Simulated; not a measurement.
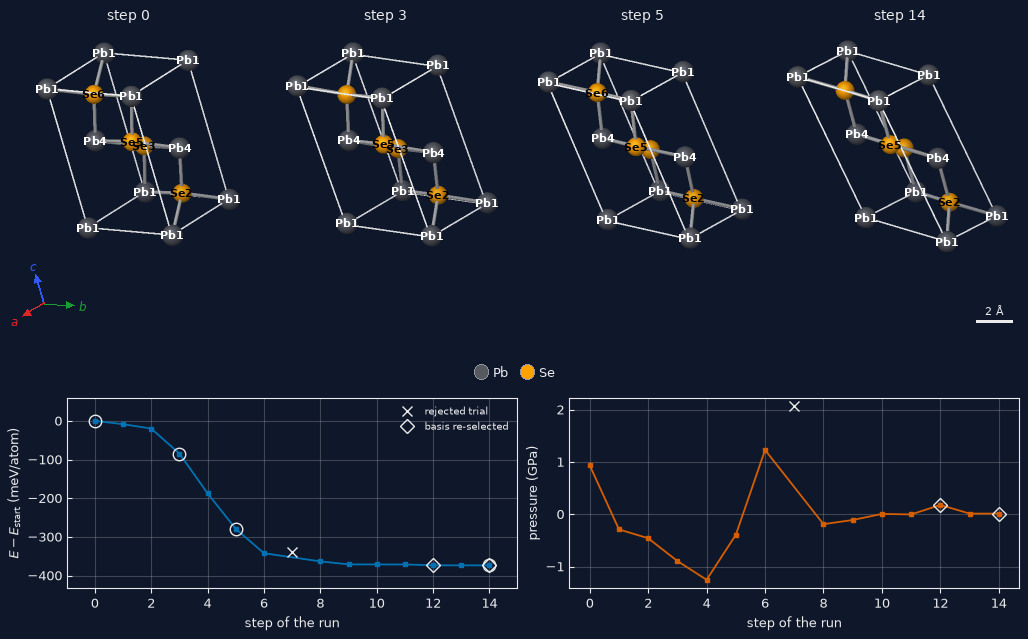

Frames of a relaxation of solid PbSe$_{2}$ (built on the fluorite type), marked on the history of the run. Style: ball-and-stick. Shown: the cell of the calculation, reduced to other axes, from a free direction. Lengths and directions refer to the drawn axes.

Case: shaken.

Theory: DFT, PBEsol, plane waves, PAW.

Input
```yaml
crystal:
  lattice:
    - [-0.054377152, 3.4168934611, 3.4332043342]
    - [6.9091674549, -0.1534712757, 6.9111256401]
    - [3.4473407248, 3.4320089443, -0.0694926352]
  atoms:
    - { symbol: Pb, position: [-0.0001683864, -0.0023888094, -0.00280714] }
    - { symbol: Se, position: [0.2423947314, 0.1246811229, 0.2463873448] }
    - { symbol: Se, position: [0.7522568508, 0.3788776671, 0.7333100935] }
    - { symbol: Pb, position: [0.0053938473, 0.4975673887, 0.0027468808] }
    - { symbol: Se, position: [0.2475971618, 0.6253143302, 0.2533996476] }
    - { symbol: Se, position: [0.7541988075, 0.8781090154, 0.747223293] }
kpoints:
  mp_grid: { grid: [4, 4, 4] }
hamiltonian:
  xc: pbesol
scf:
  occupations: { method: fermi_dirac, width: 0.05 }
relax:
  f_tol: 0.01
  cell: {}
  max_steps: 120
output:
  write_density: true
  write_potential: true
  elf: true
  volumetric_format: npy
```

Run as
```bash
dft run input.yaml --threads 2 --pin off --max-ram 2211MiB --backend cpu --events-out ev --progress --plain --runs-dir out
```

Q: Describe the path.

A: Over 11 accepted moves (14 points after the start) the energy falls by 374 meV per atom. The largest force component goes from 0.22 to 0.0011 eV/Å. The pressure goes from 0.93 to 0.01 GPa. The line search rejected the trial step at point 7 of the run, counted from 0. At 2 points the geometry stayed and the basis and grid were re-selected for the new cell (energy shift of 2.2 meV per atom at most each time). The atom that moves furthest relative to the cell is Se3 (0.054 Å roughly along [−1 −3 0]). Largest moves by element: Se 0.054 Å, Pb 0.031 Å. Cell: a 4.844 → 4.851 Å (+0.1 %), b 4.865 → 4.851 Å (−0.3 %), c 8.564 → 9.247 Å (+8.0 %), α 106.0° → 124.8°, β 90.9° → 77.7°, γ 118.7° → 108.3°. Volume +1.2 %. Among the contacts that change: Se2–Se6 3.506 → 2.632 Å, Se2–Se3 3.476 → 2.643 Å, Se5–Se6 3.463 → 2.643 Å, Se3–Se5 3.410 → 2.632 Å. Among the angles between lasting bonds that change: Pb1–Se3–Pb4 107.8° → 129.9°, Pb1–Se2–Pb1 109.2° → 130.3°, Pb1–Se6–Pb1 109.6° → 130.3°. Within 0.06 Å the space group is P1 at the start and C2/m at the end; at a tighter tolerance it can be lower. Energy changes below include the shifts from bases selected anew. From step 0 to 3: Se6 moves most (0.17 Å), volume +2.7 %, energy −84.6 meV per atom. From step 3 to 5: Se atoms move most (0.07 Å), volume −2.2 %, energy −195 meV per atom. From step 5 to 14: Se atoms move most (0.17 Å), volume +0.7 %, energy −94.3 meV per atom.

| step | E − E(0), meV/atom | largest force component, eV/Å | pressure, GPa | volume, Å³/atom | note |
| --- | --- | --- | --- | --- | --- |
| 0 | 0.00 | 0.2170 | 0.93 | 27.927 |  |
| 1 | -8.60 | 0.0406 | -0.29 | 28.580 |  |
| 2 | -19.82 | 0.1079 | -0.46 | 28.667 |  |
| 3 | -84.58 | 0.3308 | -0.89 | 28.690 |  |
| 4 | -187.42 | 0.3056 | -1.25 | 28.612 |  |
| 5 | -279.40 | 0.2427 | -0.39 | 28.054 |  |
| 6 | -342.36 | 0.2388 | 1.23 | 27.471 |  |
| 7 | -339.47 | 0.9075 | 2.06 | 27.666 | rejected |
| 8 | -363.46 | 0.1215 | -0.19 | 28.197 |  |
| 9 | -371.15 | 0.0290 | -0.11 | 28.216 |  |
| 10 | -371.37 | 0.0078 | 0.01 | 28.140 |  |
| 11 | -371.40 | 0.0033 | 0.00 | 28.152 |  |
| 12 | -373.58 | 0.0032 | 0.18 | 28.152 | same geometry, new basis |
| 13 | -373.69 | 0.0011 | 0.01 | 28.254 |  |
| 14 | -373.70 | 0.0011 | 0.01 | 28.254 | same geometry, new basis |

The PBEsol relaxation behind this (6 atoms in its input) took 4.3 min (wall time) on 2 threads of Arm Neoverse V1, with a peak memory of 0.61 GiB. The host was shared, and the program was a development build.
